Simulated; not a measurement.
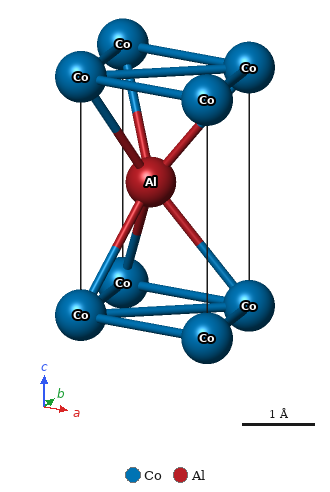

**Figure 1.** The starting structure (ball-and-stick view of the cell of the calculation, seen slightly off an axis). Near neighbours in the crystal (not all of them lie inside the picture): Co has 6 Al at 2.21 Å and 6 Co at 2.45 Å; Al has 6 Al at 2.45 Å and 6 Co at 2.21 Å.

# AlCo: geometry relaxation

- system: AlCo (P-6m2, 2 atoms in the cell)
- method: DFT, PBE, PAW with the program's default frozen-core files, scalar-relativistic, no spin polarisation

Its volume is 0.72 times that of the source entry. It belongs to a series of runs on one base structure; here: shape and atoms relaxed at 0.72 of the volume.

### Input file
```yaml
crystal:
  lattice:
    - [2.446882463, 0.0, 0.0]
    - [-1.2234412315, 2.119062373, 0.0]
    - [0.0, 0.0, 3.3943334502]
  atoms:
    - { symbol: Co, position: [0.0, 0.0, 0.0] }
    - { symbol: Al, position: [0.3333333333, 0.6666666667, 0.5] }
kpoints:
  mp_grid: { grid: [15, 15, 14] }
scf:
  occupations: { method: fermi_dirac, width: 0.1 }
hamiltonian:
  xc: pbe
  pseudopotentials: { kind: paw }
output:
  forces: true
  stress: true
relax:
  f_tol: 0.005
  max_steps: 30
  cell: { stress_tol: 0.19, fix: [volume] }
```

Machine: 1 thread of Intel Xeon (Granite Rapids), 64 GiB of memory available, shared host.

Launch command:
```bash
dft run input.yaml --threads 1 --pin off --max-ram 2048MiB --backend cpu --events-out ev --progress --plain --runs-dir out
```

### Log
```
Engine: dft, x86_64-unknown-linux-gnu
Pseudopotentials: kind: paw
Pseudopotential: Co, paw, valence charge 17, recommended cutoff 420 eV (normal), Co.paw
Pseudopotential: Al, paw, valence charge 3, recommended cutoff 420 eV (normal), Al.paw
Functional definition: PBE
  parameter kappa = 0.804
  parameter beta = 0.06672455060314922
  exchange = pbe_x(kappa = kappa, mu = beta*pi^2/3)
  correlation = pbe_c(beta = beta)
Crystal: 2 atoms, lattice volume = 17.600 Å³
Basis set: ecut = 420 eV, 329 PW (Γ), exchange–correlation on 36×36×48 points (8 copies of the dense FFT grid, shifted against one another)
Bands: 14, of which v1, the nominal top of the filled ones, is band 10 counted from 1 (9 counted from 0)
Symmetry: 12 space group operations
Space group: P-6m2 (ITA 187), of the structure as read, at distance tolerance 2.6e-5 Å
k-points: 216 of 3150 (time reversal used)
Non-local potential: Co, projectors of the file, l = 0: 3, l = 1: 2, l = 2: 3, l = 3: 1
Non-local potential: Al, projectors of the file, l = 0: 2, l = 1: 2, l = 2: 1
PAW form: soft (Blöchl's): semilocal exchange-correlation on the pseudo side does not see the compensation charge
PAW one-centre angular grid: Co, 590 points (default); XC on 64 Gauss nodes
PAW one-centre angular grid: Al, 110 points (default); XC on 64 Gauss nodes
Initial density: superposition of atomic densities (neutral atoms: chi_scale 0, normalization atom), corrected by the library's trained network
Initial wavefunctions: pseudopotential atomic-orbital guess
Functional: x = pbe(κ = 0.804, μ = 0.2195149727645171), c = pbe(β = 0.06672455060314922)
SCF iter   1: F=—  HF=-5662.605886 eV  |F-HF|=—  |Δ(HF+E_count)|=         —  Δρ=1.38e-2  dr2=1.09e-2  ethr=1.77e-3  ⟨swp⟩=5.7  Hψ=15048  notcnv=0
preconditioner: auto → none  [metal: Δε(μ)=0.042 eV  Ē_g=10.287 eV  σ=0.100 eV  W_gap=0.10  n_scr=2 (ndim 8)  ℏωp=30.7 eV  f_vac=0.000  D(μ)=1.34/eV (n_scr^D=22)  sad-step TF]
SCF iter   2: F=—  HF=-5662.602981 eV  |F-HF|=—  |Δ(HF+E_count)|=   2.90e-3  Δρ=6.92e-3  dr2=4.55e-3  ethr=5.44e-5  ⟨swp⟩=1.0  Hψ=4758  notcnv=0
SCF iter   3: F=—  HF=-5662.602072 eV  |F-HF|=—  |Δ(HF+E_count)|=   9.09e-4  Δρ=7.97e-4  dr2=5.95e-5  ethr=2.27e-5  ⟨swp⟩=1.2  Hψ=3078  notcnv=0
SCF iter   4: F=—  HF=-5662.601995 eV  |F-HF|=—  |Δ(HF+E_count)|=   7.72e-5  Δρ=2.41e-4  dr2=5.32e-6  ethr=2.97e-7  ⟨swp⟩=2.7  Hψ=4885  notcnv=0
SCF iter   5: F=—  HF=-5662.601995 eV  |F-HF|=—  |Δ(HF+E_count)|=   4.88e-8  Δρ=5.98e-5  dr2=1.65e-7  ethr=2.66e-8  ⟨swp⟩=2.3  Hψ=4261  notcnv=0
SCF iter   6: F=-5662.601995 eV  HF=-5662.601995 eV  |F-HF|=7.93e-9  |Δ(HF+E_count)|=   6.63e-8  Δρ=1.14e-5  dr2=1.06e-8  ethr=5.00e-10  ⟨swp⟩=4.1  Hψ=10437  notcnv=0
SCF 1 converged in 6 iterations: F = -5662.601995 eV  dr2 = 1.06e-8
  greatest PAW one-centre occupation: 1.001 electrons in one spin orbital (limit 2), on the Co atom at site 0 (counted from 0), in its partial waves of l = 1
relax step   1: F+E_penalty+E_count = -5662.60199499 eV  Δ(F+E_penalty+E_count) = +0.000e0 eV  max|allowed force component| = 1.388e-17 eV/Å  Δτ_max = 0.0000 Å  P = +106.939 GPa  Ω = 17.600 Å³  fix = [volume]  reactions: volume +106.939 GPa  (6 SCF iters, dr2 threshold 1.00e-7 eV, accepted)
Initial density: handed on by an earlier stage of this run
Initial wavefunctions: those handed on with the density
iter 1 solved again at ethr=1.24e-5 eV; its pass at ethr=3.10e-3 eV (dr2=2.47e-3 eV) is discarded
SCF iter   1: F=—  HF=-5662.619615 eV  |F-HF|=—  |Δ(HF+E_count)|=         —  Δρ=4.29e-3  dr2=2.38e-3  ethr=1.24e-5  ⟨swp⟩=1.0  Hψ=18814  notcnv=0
preconditioner: auto → none  [metal: Δε(μ)=0.046 eV  Ē_g=10.251 eV  σ=0.100 eV  W_gap=0.11  n_scr=2 (ndim 8)  ℏωp=30.7 eV  f_vac=0.000  D(μ)=1.33/eV (n_scr^D=22)]
SCF iter   2: F=—  HF=-5662.619280 eV  |F-HF|=—  |Δ(HF+E_count)|=   3.35e-4  Δρ=1.06e-3  dr2=1.91e-4  ethr=1.19e-5  ⟨swp⟩=1.0  Hψ=3025  notcnv=0
SCF iter   3: F=—  HF=-5662.619171 eV  |F-HF|=—  |Δ(HF+E_count)|=   1.09e-4  Δρ=2.98e-4  dr2=1.21e-5  ethr=9.53e-7  ⟨swp⟩=1.1  Hψ=3035  notcnv=0
iter 4 did not close the SCF: its close was put off for the readings that it lacked (scf_convergence_deferred on its scf_iter line)
SCF iter   4: F=-5662.619171 eV  HF=-5662.619171 eV  |F-HF|=2.58e-7  |Δ(HF+E_count)|=   3.16e-7  Δρ=4.90e-5  dr2=1.81e-7  ethr=6.05e-8  ⟨swp⟩=2.3  Hψ=4052  notcnv=0
iter 5 did not close the SCF: its close was put off for the readings that it lacked (scf_convergence_deferred on its scf_iter line)
SCF iter   5: F=-5662.619171 eV  HF=-5662.619171 eV  |F-HF|=6.35e-9  |Δ(HF+E_count)|=   3.73e-8  Δρ=1.03e-5  dr2=6.97e-9  ethr=9.05e-10  ⟨swp⟩=2.4  Hψ=5103  notcnv=0
SCF iter   6: F=-5662.619171 eV  HF=-5662.619171 eV  |F-HF|=3.35e-10  |Δ(HF+E_count)|=   7.94e-9  Δρ=2.51e-6  dr2=5.08e-10  ethr=3.49e-11  ⟨swp⟩=1.5  Hψ=9405  notcnv=0
SCF 2 converged in 6 iterations: F = -5662.619171 eV  dr2 = 5.08e-10
relax step   2: F+E_penalty+E_count = -5662.61917114 eV  Δ(F+E_penalty+E_count) = -1.718e-2 eV  max|allowed force component| = 3.759e-18 eV/Å  Δτ_max = 0.0000 Å  P = +106.356 GPa  Ω = 17.600 Å³  energy of the carried Pulay correction = -3.616e-5 eV  fix = [volume]  reactions: volume +106.356 GPa  (6 SCF iters, dr2 threshold 2.00e-7 eV, accepted)
Basis set: ecut = 420 eV, 317 PW (Γ), exchange–correlation on 36×36×48 points (8 copies of the dense FFT grid, shifted against one another)
iter 1 solved again at ethr=2.51e-5 eV; its pass at ethr=3.10e-3 eV (dr2=5.01e-3 eV) is discarded
SCF iter   1: F=—  HF=-5662.629344 eV  |F-HF|=—  |Δ(HF+E_count)|=         —  Δρ=6.07e-3  dr2=4.94e-3  ethr=2.51e-5  ⟨swp⟩=1.0  Hψ=18817  notcnv=0
preconditioner: auto → none  [metal: Δε(μ)=0.012 eV  Ē_g=10.199 eV  σ=0.100 eV  W_gap=0.03  n_scr=2 (ndim 8)  ℏωp=30.7 eV  f_vac=0.000  D(μ)=1.29/eV (n_scr^D=22)]
SCF iter   2: F=—  HF=-5662.628621 eV  |F-HF|=—  |Δ(HF+E_count)|=   7.22e-4  Δρ=1.61e-3  dr2=4.37e-4  ethr=2.47e-5  ⟨swp⟩=1.0  Hψ=3024  notcnv=0
SCF iter   3: F=—  HF=-5662.628561 eV  |F-HF|=—  |Δ(HF+E_count)|=   6.02e-5  Δρ=4.02e-4  dr2=2.21e-5  ethr=2.19e-6  ⟨swp⟩=1.0  Hψ=3034  notcnv=0
SCF iter   4: F=—  HF=-5662.628469 eV  |F-HF|=—  |Δ(HF+E_count)|=   9.22e-5  Δρ=5.18e-5  dr2=1.74e-7  ethr=1.11e-7  ⟨swp⟩=2.2  Hψ=4101  notcnv=0
iter 5 did not close the SCF: its close was put off for the readings that it lacked (scf_convergence_deferred on its scf_iter line)
SCF iter   5: F=-5662.628469 eV  HF=-5662.628469 eV  |F-HF|=1.42e-8  |Δ(HF+E_count)|=   3.24e-8  Δρ=2.27e-5  dr2=4.48e-8  ethr=8.70e-10  ⟨swp⟩=2.0  Hψ=5075  notcnv=0
SCF iter   6: F=-5662.628469 eV  HF=-5662.628469 eV  |F-HF|=2.66e-9  |Δ(HF+E_count)|=  5.37e-10  Δρ=8.90e-6  dr2=6.98e-9  ethr=2.24e-10  ⟨swp⟩=2.6  Hψ=9531  notcnv=0
SCF 3 converged in 6 iterations: F = -5662.628469 eV  dr2 = 6.98e-9
relax step   3: F+E_penalty+E_count = -5662.62846909 eV  Δ(F+E_penalty+E_count) = -9.298e-3 eV  max|allowed force component| = 1.503e-17 eV/Å  Δτ_max = 0.0000 Å  P = +105.636 GPa  Ω = 17.600 Å³  energy of the carried Pulay correction = -9.224e-5 eV  fix = [volume]  reactions: volume +105.636 GPa  (6 SCF iters, dr2 threshold 2.00e-7 eV, accepted)
iter 1 solved again at ethr=1.12e-7 eV; its pass at ethr=3.10e-3 eV (dr2=2.25e-5 eV) is discarded
SCF iter   1: F=—  HF=-5662.628618 eV  |F-HF|=—  |Δ(HF+E_count)|=         —  Δρ=3.76e-4  dr2=1.93e-5  ethr=1.12e-7  ⟨swp⟩=2.0  Hψ=18200  notcnv=0
preconditioner: auto → none  [metal: Δε(μ)=0.000 eV  Ē_g=10.248 eV  σ=0.100 eV  W_gap=0.00  n_scr=2 (ndim 8)  ℏωp=30.7 eV  f_vac=0.000  D(μ)=1.31/eV (n_scr^D=22)]
SCF iter   2: F=—  HF=-5662.628525 eV  |F-HF|=—  |Δ(HF+E_count)|=   9.38e-5  Δρ=1.01e-4  dr2=1.72e-6  ethr=9.64e-8  ⟨swp⟩=1.0  Hψ=3024  notcnv=0
iter 3 did not close the SCF: its close was put off for the readings that it lacked (scf_convergence_deferred on its scf_iter line)
SCF iter   3: F=-5662.628524 eV  HF=-5662.628524 eV  |F-HF|=7.36e-8  |Δ(HF+E_count)|=   2.63e-7  Δρ=3.02e-5  dr2=1.24e-7  ethr=8.59e-9  ⟨swp⟩=1.0  Hψ=3029  notcnv=0
iter 4 did not close the SCF: its close was put off for the readings that it lacked (scf_convergence_deferred on its scf_iter line)
SCF iter   4: F=-5662.628524 eV  HF=-5662.628524 eV  |F-HF|=3.75e-9  |Δ(HF+E_count)|=   4.89e-9  Δρ=5.88e-6  dr2=2.74e-9  ethr=6.22e-10  ⟨swp⟩=2.4  Hψ=3925  notcnv=0
iter 5 did not close the SCF: its close was put off for the readings that it lacked (scf_convergence_deferred on its scf_iter line)
SCF iter   5: F=-5662.628524 eV  HF=-5662.628524 eV  |F-HF|=6.82e-11  |Δ(HF+E_count)|=  7.29e-10  Δρ=1.05e-6  dr2=6.73e-11  ethr=1.37e-11  ⟨swp⟩=2.1  Hψ=4905  notcnv=0
SCF iter   6: F=-5662.628524 eV  HF=-5662.628524 eV  |F-HF|=8.19e-12  |Δ(HF+E_count)|=  9.00e-11  Δρ=4.07e-7  dr2=1.46e-11  ethr=1.00e-12  ⟨swp⟩=1.0  Hψ=8186  notcnv=0
SCF 4 converged in 6 iterations: F = -5662.628524 eV  dr2 = 1.46e-11
relax step   4: F+E_penalty+E_count = -5662.62852438 eV  Δ(F+E_penalty+E_count) = -5.529e-5 eV  max|allowed force component| = 1.619e-17 eV/Å  Δτ_max = 0.0000 Å  P = +105.678 GPa  Ω = 17.600 Å³  energy of the carried Pulay correction = -8.845e-5 eV  fix = [volume]  reactions: volume +105.678 GPa  (6 SCF iters, dr2 threshold 2.00e-7 eV, accepted)
Initial wavefunctions: pseudopotential atomic-orbital guess (no wavefunctions were taken with the density)
iter 1 solved again at ethr=1.37e-8 eV; its pass at ethr=3.10e-3 eV (dr2=2.73e-6 eV) is discarded
SCF iter   1: F=—  HF=-5662.628855 eV  |F-HF|=—  |Δ(HF+E_count)|=         —  Δρ=5.37e-4  dr2=1.63e-6  ethr=1.37e-8  ⟨swp⟩=3.2  Hψ=24321  notcnv=0
preconditioner: auto → none  [metal: Δε(μ)=0.001 eV  Ē_g=10.239 eV  σ=0.100 eV  W_gap=0.00  n_scr=2 (ndim 8)  ℏωp=30.7 eV  f_vac=0.000  D(μ)=1.31/eV (n_scr^D=22)]
SCF iter   2: F=—  HF=-5662.628814 eV  |F-HF|=—  |Δ(HF+E_count)|=   4.12e-5  Δρ=2.68e-4  dr2=4.38e-7  ethr=8.14e-9  ⟨swp⟩=2.0  Hψ=4235  notcnv=0
SCF iter   3: F=—  HF=-5662.628829 eV  |F-HF|=—  |Δ(HF+E_count)|=   1.45e-5  Δρ=2.23e-5  dr2=2.32e-8  ethr=2.19e-9  ⟨swp⟩=1.0  Hψ=3026  notcnv=0
iter 4 did not close the SCF: its close was put off for the readings that it lacked (scf_convergence_deferred on its scf_iter line)
SCF iter   4: F=-5662.628829 eV  HF=-5662.628829 eV  |F-HF|=3.87e-9  |Δ(HF+E_count)|=   3.22e-8  Δρ=4.55e-6  dr2=1.73e-10  ethr=1.16e-10  ⟨swp⟩=2.2  Hψ=4303  notcnv=0
iter 5 did not close the SCF: its close was put off for the readings that it lacked (scf_convergence_deferred on its scf_iter line)
SCF iter   5: F=-5662.628829 eV  HF=-5662.628829 eV  |F-HF|=4.55e-12  |Δ(HF+E_count)|=   3.88e-9  Δρ=4.64e-7  dr2=1.17e-11  ethr=1.00e-12  ⟨swp⟩=2.1  Hψ=4322  notcnv=0
SCF iter   6: F=-5662.628829 eV  HF=-5662.628829 eV  |F-HF|=9.09e-13  |Δ(HF+E_count)|=  1.36e-11  Δρ=5.24e-8  dr2=2.41e-13  ethr=1.00e-12  ⟨swp⟩=2.1  Hψ=9144  notcnv=0
SCF 5 converged in 6 iterations: F = -5662.628829 eV  dr2 = 2.41e-13
relax step   5: F+E_penalty+E_count = -5662.62882854 eV  Δ(F+E_penalty+E_count) = -3.042e-4 eV  max|allowed force component| = 1.735e-17 eV/Å  Δτ_max = 0.0000 Å  P = +105.725 GPa  Ω = 17.600 Å³  fix = [volume]  reactions: volume +105.725 GPa  stress off target by 1.07e-1 GPa on what of the cell is left free  SCF on the basis re-selected at this cell (its energy is not comparable with the rows above)  (6 SCF iters)
```

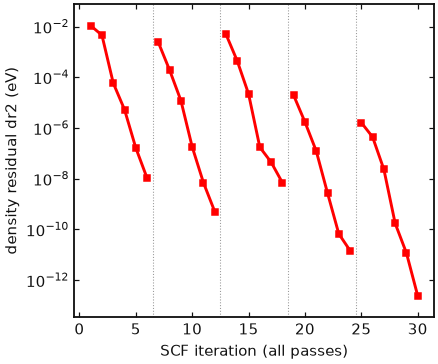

**Figure 2.** Convergence of the self-consistent field: density residual dr2 against the SCF iteration. The dotted lines part the SCF passes of the relaxation: geometry steps, rejected trials and re-solves on a re-selected basis. The 5 passes take 6 iterations each, 30 in all.

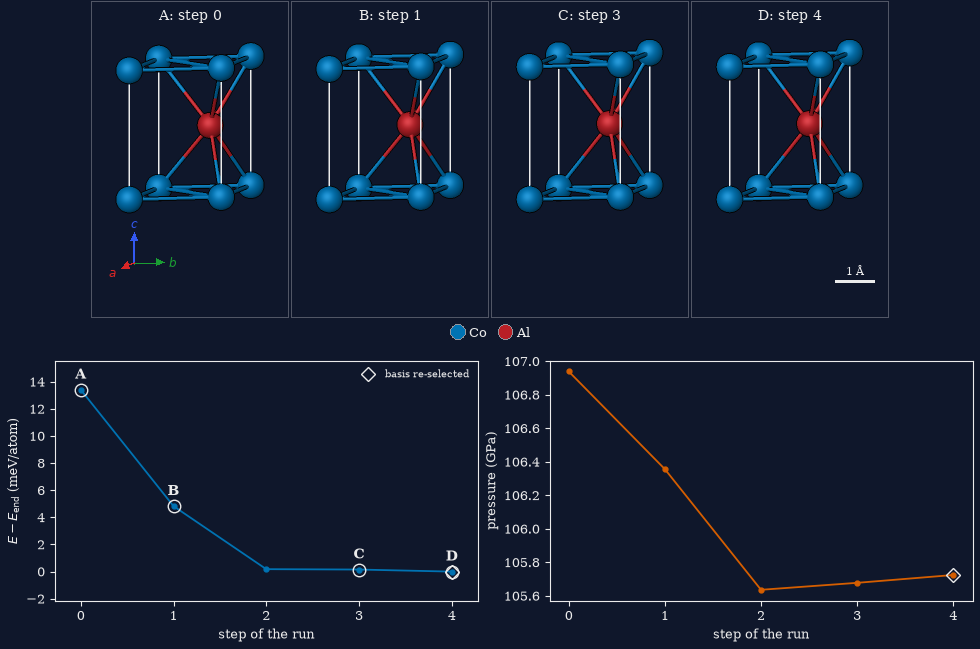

**Figure 3.** Frames of the relaxation (ball-and-stick view of the cell of the calculation, seen slightly off an axis) above the curves, on which the letters mark them (the first geometry is step 0 here and step 1 in the log).

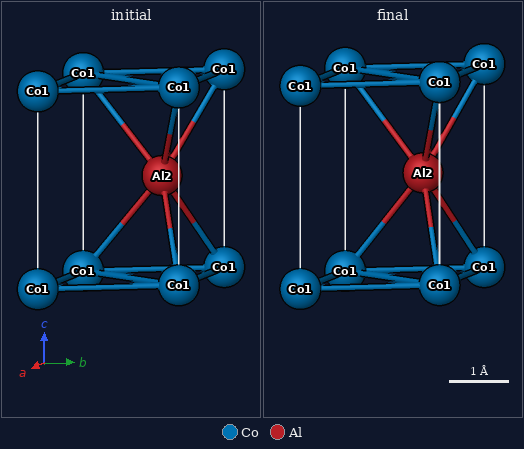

**Figure 4.** Before (left) and after (right) the relaxation, at one scale (ball-and-stick view of the cell of the calculation, seen slightly off an axis). The atoms keep their places relative to the cell (all moves are under 0.005 Å). The drawn cell changes at constant volume: a = b 2.447 → 2.415 Å (−1.3 %), c 3.394 → 3.485 Å (+2.7 %). Among the contacts that change: Al2–Al2 2.447 → 2.415 Å, Co1–Co1 2.447 → 2.415 Å, Co1–Al2 2.208 → 2.232 Å. The space group stays P-6m2 (No. 187). Over 3 geometry steps the energy falls by 13.3 meV per atom. All forces vanish by symmetry, so only the cell relaxes. Pressure: 106.94 GPa at the start and 105.72 GPa at the end. A last SCF at the same geometry on a re-selected plane-wave basis shifts the energy by −0.2 meV per atom. (Atoms are counted from 1 in the order of the input.)

```
basis re-selected at this cell: Δ(F+E_penalty+E_count) = -3.042e-4 eV, ΔP = +0.047 GPa vs the last step (what re-selecting the basis moved, of the pressure what is left beyond the Pulay correction that the steps carried, after the strain that the cell walked since its last selection, with what the two solves' SCF thresholds leave and, on support functions, any second-order correction that the steps lacked; it is no measure of the basis error at this ecutwfc). This SCF's stress stands 1.07e-1 GPa from its target on what of the cell is left free (relax.cell.stress_tol is 1.90e-1 GPa) and its largest allowed force component is 1.73e-17 eV/Å (relax.f_tol is 5.00e-3 eV/Å): within both
SCF converged after 6 iterations
Free energy (F): -5662.628829 eV
Harris-Foulkes:  -5662.628829 eV  (|F-HF|=9.09e-13)
Internal energy: -5662.585926 eV  (E = F + TS)
E sigma→0 (E₀):  -5662.607377 eV
Entropy (-TS):   -0.042903 eV (-21.451 meV/atom)
Fermi energy:    19.784670 eV
--- Per-component energies (eV) ---
  E_band       = -189.752043
  E_kinetic    = 499.307639
  E_local      = -3525.987932  (includes V_loc(G=0)·N_el)
  E_nonlocal   = 469.722836
  E_hartree    = 1556.772562
  E_xc         = -206.428354
  E_vxc        = -244.278494  (∫ρ·V_xc dr)
  E_paw        = -1988.296921  (= ΣΔE_a)
  E_vpaw       = -502.061282  (= ΣTr[D̂ρ^β])
  E_aug_tail   = 0.000087  (compensation charges beyond the density's cutoff)
  E_ewald      = -2467.675842
  E_smearing   = -0.042903  (= −TS)
  E_closure    = -0.000000  (closes the sum)
  Σ components = -5662.628829   (vs F -5662.628829, Δ=0.00e0)
--- Forces (eV/Å), atoms counted from 1 ---
  atom   1  Co     0.00000000     0.00000000     0.00000000
  atom   2  Al     0.00000000    -0.00000000    -0.00000000
  max |Σ_I F_I| component: 1.62e-17 eV/Å
--- Stress (GPa, compression-positive) ---
      105.671417       0.000000       0.000000
       -0.000000     105.671417      -0.000000
        0.000000      -0.000000     105.831167
  P = ⅓ Tr σ = 105.7247 GPa (1057.247 kbar)
--- Relaxed structure (4 steps of the walk, 4 accepted, 1 SCFs on fresh bases) ---
  F+E_penalty+E_count = -5662.62882854 eV   max|allowed force component| = 1.735e-17 eV/Å   (the final SCF, on the basis selected at the relaxed cell)
  cell:  # Å, volume = 17.5999 Å³
    - [2.4149002500770766, -1.798985713893058e-18, -5.996619046310713e-19]
    - [-1.2074501250385383, 2.0913649641721417, 2.998309523155387e-19]
    - [-8.318554293041095e-19, 4.874532636265507e-33, 3.4848358647654916]
  atoms:
    - { symbol: Co, position: [-1.046210113182768e-53, -3.700743415524894e-17, -2.718770695999756e-35] }
    - { symbol: Al, position: [0.33333333333333337, 0.6666666666666667, 0.5000000000000001] }
```

### Trajectory as extended XYZ (Å, eV, eV/Å), 5 frames, from step=1 to step=5
```
2
Lattice="2.4469 0.0000 0.0000 -1.2234 2.1191 0.0000 0.0000 0.0000 3.3943" Properties=species:S:1:pos:R:3:forces:R:3 step=1 energy=-5662.60199 pressure_GPa=106.94
Co    0.0000    0.0000    0.0000    0.0000   0.0000   0.0000
Al    0.0000    1.4127    1.6972    0.0000   0.0000   0.0000
2
Lattice="2.4337 0.0000 0.0000 -1.2168 2.1076 0.0000 0.0000 0.0000 3.4313" Properties=species:S:1:pos:R:3:forces:R:3 step=2 energy=-5662.61917 pressure_GPa=106.36
Co    0.0000    0.0000    0.0000    0.0000   0.0000   0.0000
Al    0.0000    1.4051    1.7157    0.0000   0.0000   0.0000
2
Lattice="2.4136 0.0000 0.0000 -1.2068 2.0902 0.0000 0.0000 0.0000 3.4887" Properties=species:S:1:pos:R:3:forces:R:3 step=3 energy=-5662.62847 pressure_GPa=105.64
Co    0.0000    0.0000    0.0000    0.0000   0.0000   0.0000
Al    0.0000    1.3935    1.7444    0.0000   0.0000   0.0000
2
Lattice="2.4149 0.0000 0.0000 -1.2074 2.0914 0.0000 0.0000 0.0000 3.4848" Properties=species:S:1:pos:R:3:forces:R:3 step=4 energy=-5662.62852 pressure_GPa=105.68
Co    0.0000    0.0000    0.0000    0.0000   0.0000   0.0000
Al    0.0000    1.3942    1.7424    0.0000   0.0000   0.0000
2
Lattice="2.4149 0.0000 0.0000 -1.2074 2.0914 0.0000 0.0000 0.0000 3.4848" Properties=species:S:1:pos:R:3:forces:R:3 step=5 energy=-5662.62883 pressure_GPa=105.72
Co    0.0000    0.0000    0.0000    0.0000   0.0000   0.0000
Al    0.0000    1.3942    1.7424    0.0000   0.0000   0.0000
```

### Summary

- outcome: converged
- space group (tolerance 0.01 Å): P-6m2 (187)
- electrons treated: 20
- free energy: −5662.6288 eV
- Fermi energy: 19.785 eV
- pressure: 105.72 GPa
- final volume: 17.60 Å³
- largest force (length of the vector) at the end: under 0.001 eV/Å
- final cell: a = 2.415 Å, b = 2.415 Å, c = 3.485 Å, α = 90.00°, β = 90.00°, γ = 120.00°
- wall time: 16 s
- peak memory: 0.43 GiB

### Notes

The run has no spin polarisation, so a magnetic state may lie lower. The cell is under a pressure of 106 GPa at this level, so it is not at its volume of zero pressure.
